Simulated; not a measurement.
System: InGaN₂, space group Pmc2_1 (No. 26) (cell built by us, not taken from a database).

Input of the run:
```
crystal:
  lattice:
    - [3.344297914, 0.0, 0.0]
    - [0.0, 5.855018891, 0.0]
    - [0.0, 0.0, 5.4517910221]
  atoms:
    - { symbol: Ga, position: [0.0, 0.3393378899, 0.0008228516] }
    - { symbol: In, position: [0.5, 0.8263475377, 0.0017979105] }
    - { symbol: In, position: [0.5, 0.1736524623, 0.5017979105] }
    - { symbol: Ga, position: [0.0, 0.6606621101, 0.5008228516] }
    - { symbol: "N", position: [0.0, 0.3572248111, 0.6441404565] }
    - { symbol: "N", position: [0.5, 0.8161515208, 0.6032387814] }
    - { symbol: "N", position: [0.5, 0.1838484792, 0.1032387814] }
    - { symbol: "N", position: [0.0, 0.6427751889, 0.1441404565] }
kpoints:
  mp_grid: { grid: [6, 4, 4] }
hamiltonian:
  xc: r2scan
scf:
  occupations: { method: fixed }
dielectric: {}
```

Run as:
```bash
dft run input.yaml --threads 4 --pin off --max-ram 6451MiB --backend cpu --events-out ev --progress --plain --runs-dir out
```

How it was computed, with an electronic-structure code: Born effective charges by linear response at the zone centre, in units of the proton charge, Cartesian axes of the given cell; DFT, r2SCAN, plane waves, PAW. Level: r2SCAN, no spin polarisation.

- periodic directions: 3
- potentials: PAW
- wave cutoff: 500 eV
- k mesh: 6×4×4

What does the calculation give for the mean Born effective charge of each atom? The cases: Ga 1; In 1; In 2; Ga 2; N 1; N 2; N 3; N 4.

In 1 and In 2 share the largest size, 2.88 e, and the charges add up to 0.00 e. N 1 and N 4 are equally anisotropic; for N 1: its diagonal components run from −3.04 to −2.60 e.

| atom | mean Born effective charge (e) | Born charge xx (e) | Born charge zz (e) |
| --- | --- | --- | --- |
| Ga 1 | 2.74 | 2.816 | 2.761 |
| In 1 | 2.88 | 2.743 | 3.044 |
| In 2 | 2.88 | 2.743 | 3.044 |
| Ga 2 | 2.74 | 2.816 | 2.761 |
| N 1 | −2.82 | −2.603 | −3.039 |
| N 2 | −2.80 | −2.956 | −2.766 |
| N 3 | −2.80 | −2.956 | −2.766 |
| N 4 | −2.82 | −2.603 | −3.039 |

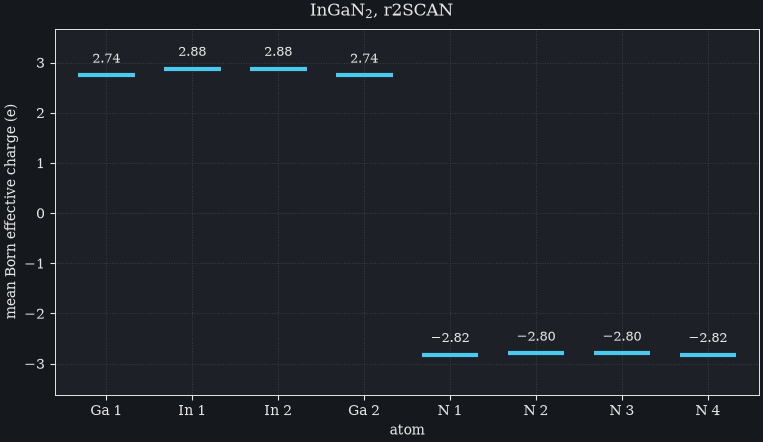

Timing: the run behind this (8 atoms in its input) took 2.9 min (wall time) on 4 threads of Intel Xeon 6975P-C (Granite Rapids), with a peak memory of 3.1 GiB. The host was shared, so the time is rough. The program was a development build.
